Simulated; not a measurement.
Input file:

```
crystal:
  lattice:
    - [2.9965585892, 0.0, 0.0]
    - [-1.4982792946, 2.5950958622, 0.0]
    - [0.0, 0.0, 7.3074452008]
  atoms:
    - { symbol: Sc, position: [0.0, 0.0, 0.0] }
    - { symbol: Al, position: [0.6666666667, 0.3333333333, 0.6604711169] }
    - { symbol: Al, position: [0.3333333333, 0.6666666667, 0.3395288831] }
    - { symbol: "N", position: [0.3333333333, 0.6666666667, 0.8160249745] }
    - { symbol: "N", position: [0.6666666667, 0.3333333333, 0.1839750255] }
    - { symbol: "N", position: [0.0, 0.0, 0.5] }
basis:
  ecutwfc: 420
kpoints:
  mp_grid: { grid: [12, 12, 4] }
  band_path:
    path:
      - [[0.0, 0.0, 0.0], [0.5, 0.0, 0.0], [0.33333333, 0.33333333, 0.0], [0.0, 0.0, 0.0], [0.0, 0.0, 0.5], [0.5, 0.0, 0.5], [0.33333333, 0.33333333, 0.5], [0.0, 0.0, 0.5]]
      - [[0.5, 0.0, 0.5], [0.5, 0.0, 0.0]]
      - [[0.33333333, 0.33333333, 0.5], [0.33333333, 0.33333333, 0.0]]
    npoints: 14
hamiltonian:
  xc: pbe
scf:
  occupations: { method: gaussian, width: 0.02 }
  n_extra_bands: 15
output:
  forces: true
  stress: true
  eigenvalues: true
  populations: true
  dos: { projected: true, de: 0.02, nscf_kmesh: { grid: [18, 18, 6] } }
  bader: true
  write_density: true
  write_potential: true
  elf: true
  volumetric_format: npy
```

Command:

```sh
dft run input.yaml --threads 1 --pin off --max-ram 2560MiB --backend cpu --events-out ev --progress --plain --runs-dir out
```

Below, planes, directions and counts refer to the conventional cell (a = 3.00 Å, b = 3.00 Å, c = 7.31 Å, α = 90.00°, β = 90.00°, γ = 120.00°).

Space group P-3m1; a generated structure, not necessarily the stable one.

Theory: DFT PBE, scalar-relativistic, plane waves, PAW.

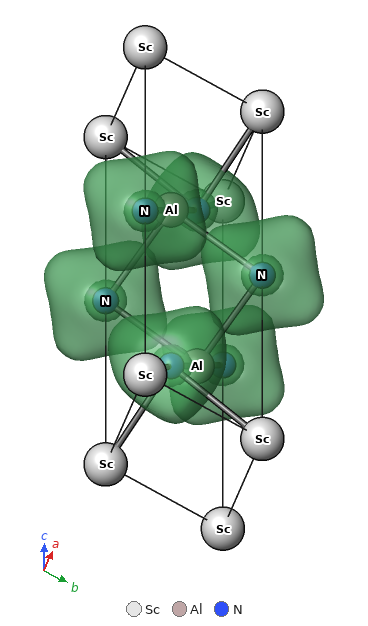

ScAl2N3. Isosurface of the ELF at 0.6 (green), seen at an oblique angle. Only the valence region is drawn (cores and ρ < 0.01 e/Å³ removed). Sticks mark near contacts.

Core electrons are frozen (PAW), and the valence fields are smoothed inside the atomic spheres.

**Identify the bonds, lone pairs and shells in this picture.**

The ELF exceeds this value in three regions on N in which the atom's valence shell and bonds are merged, counted in one cell of 6 atoms. Regions shared between cells count once.

Values along some short contacts:
Al–N (2.07 Å): the ELF peaks at about 0.85 in the valence shell of N, 0.8 Å from its nucleus, and is about 0.80 at the midpoint. Sc–N (2.19 Å): the ELF peaks at about 0.80 in the valence shell of N, 0.7 Å from its nucleus, and is about 0.20 at the midpoint (no localised pair shows between them).

**Which way does charge flow, and how much by Bader's partition?**

Electrons move from Sc and Al towards N. Bader charges: Sc +1.80, Al +2.46 and N −2.44 to −2.14 e.

**Metal or insulator at this level of theory?**

It is gapped, with a Kohn–Sham gap of 1.1 eV on the k-point mesh, an upper bound to the gap of this method.

Cost: the PBE single point behind this (6 atoms in its input) took 47 s (wall time) on one thread of Intel Xeon 6975P-C (Granite Rapids), with a peak memory of 0.51 GiB. The host was shared, and the program was a development build.
